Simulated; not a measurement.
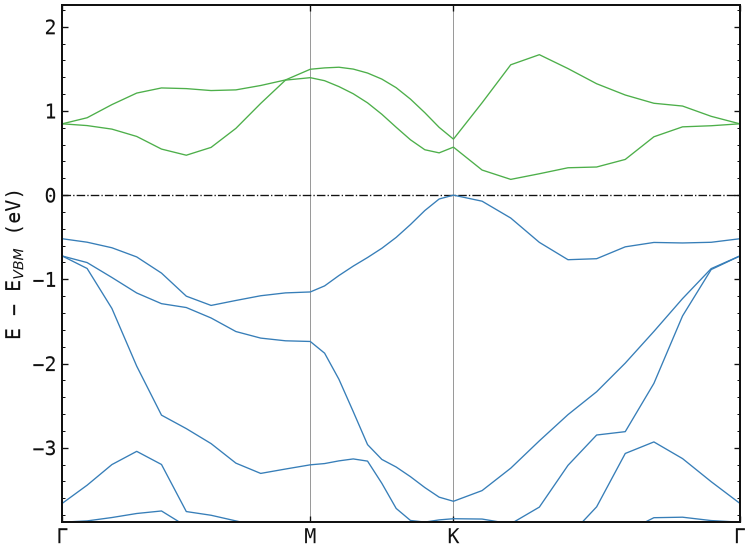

Band structure. Energies are counted from the top of the valence band.

Input of the run:

```
crystal:
  lattice:
    - [3.3448306309, 0.0, 0.0]
    - [-1.6724153155, 2.8967082977, 0.0]
    - [0.0, 0.0, 30.747860104]
  atoms:
    - { symbol: W, position: [0.0, 0.0, 0.2984740214] }
    - { symbol: S, position: [0.3333333333, 0.6666666667, 0.3453154305] }
    - { symbol: Te, position: [0.6666666667, 0.3333333333, 0.2343204364] }
  periodic: [true, true, false]
kpoints:
  mp_grid: { grid: [12, 12, 1] }
  band_path:
    path:
      - [0, 0, 0]
      - [0.5, 0, 0]
      - [0.333333333333, 0.333333333333, 0]
      - [0, 0, 0]
    npoints: 10
hamiltonian:
  xc: pbe
scf:
  occupations: { method: fermi_dirac, width: 0.02 }
  n_extra_bands: 4
output:
  forces: true
  stress: true
  eigenvalues: true
```

System: a single layer of TeWS, 3 atoms in the cell, relaxed with r2SCAN.

PBE, built-in PAW set, no spin polarisation, no spin-orbit coupling, 12×12×1 k mesh, 420 eV cutoff, Fermi-Dirac smearing of 0.02 eV.

> Read off the fundamental gap and say whether it is direct.

The bands leave a gap. The gap along this path is 0.19 eV and indirect, from the valence-band top at K to the conduction-band bottom between K and Γ; the smallest direct gap is 0.37 eV, between K and Γ.

> How many bands meet at the valence-band top?

The top valence level at K is a single band, not degenerate (spin aside).

> How much do the top valence band and the lowest conduction band disperse along the path?

The top valence band spans 1.3 eV and the lowest conduction band 1.2 eV.

> What are the direct gaps at Γ, M and K?

The direct gaps are 1.36 eV at Γ, 2.54 eV at M and 0.57 eV at K.

Spin-orbit coupling is left out, which matters for W and Te and can close so small a gap. LDA, GGA and most meta-GGA functionals understate gaps. The sheet was built from a prototype and needn't be a known or stable phase.
